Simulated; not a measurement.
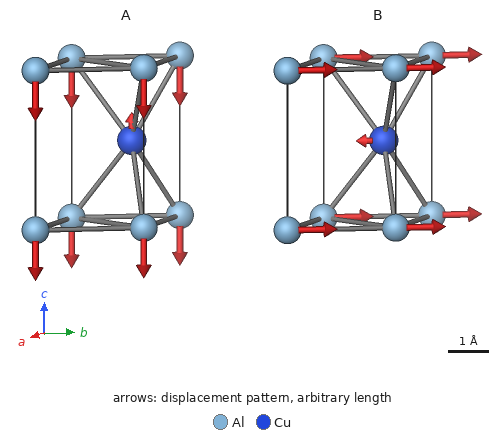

Modes of solid AlCu (a generated structure), space group P-6m2 (No. 187), at the zone centre (one member of each degenerate set). The red arrows give the relative displacements of the atoms. The picture is a ball-and-stick view of the cell of the calculation, seen slightly off an axis.

These are results of DFT PBE, scalar-relativistic, plane waves, PAW, not measurements.

The frequencies depend somewhat on the k-mesh and the smearing.

> Which are infrared-active and which Raman-active?

A is A₂″, infrared-active by symmetry (300 cm⁻¹). B is E′, infrared- and Raman-active by symmetry (170 cm⁻¹). In a metal the free carriers screen the infrared response.

Run time: the PBE phonon run behind this took 3.2 min of wall time on one thread of Arm Neoverse V2, with a peak memory of 1.7 GiB. The host was shared, so the time is rough. The program was a development build.
